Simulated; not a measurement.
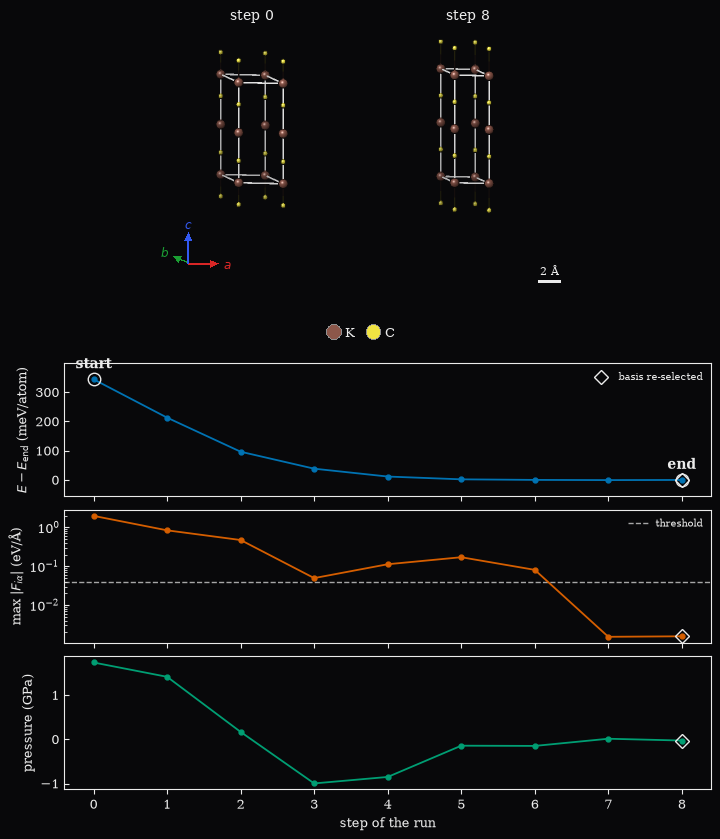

First and last geometry of a relaxation of crystalline KC (a generated structure, set up in P6/mmm) (coarse preliminary run), with the history of the run. A ball-and-stick model of the cell of the calculation, seen slightly off an axis.

These are results of DFT PBE, scalar-relativistic, plane waves, PAW, not measurements. Settings: plane-wave cutoff 420 eV; k-point mesh 6 × 6 × 2; occupations gaussian; smearing width 0.1 eV; no spin polarisation; cell and atoms relaxed; force threshold 0.04 eV/Å; at most 70 steps.

Question: Did the run converge, and what did it change?

Answer: It converged. The largest moves relative to the cell, 0.33 Å, are those of C atoms. K stays in place. The drawn cell changes as follows: a = b 4.251 → 3.287 Å (−22.7 %), c 9.700 → 10.423 Å (+7.5 %); the volume changes by −35.8 %. Near-neighbour distances that change, for instance: K–K 4.251 → 3.287 Å, C–K 2.122 → 2.606 Å, C–K 2.728 → 2.605 Å. The space group stays P6/mmm (No. 191). The energy falls by 344 meV per atom in 7 accepted moves (8 points after the start). Largest force component: 2 eV/Å at the start, 0.0016 eV/Å at the end. The pressure goes from 1.74 to −0.03 GPa. The SCF was repeated once at an unchanged geometry on a basis and grid sized afresh for the cell, which shifted the energy by 0.5 meV per atom at most. The run took 21 s on 1 thread of Arm Neoverse V2, with other jobs on the host, peak memory 0.37 GiB.
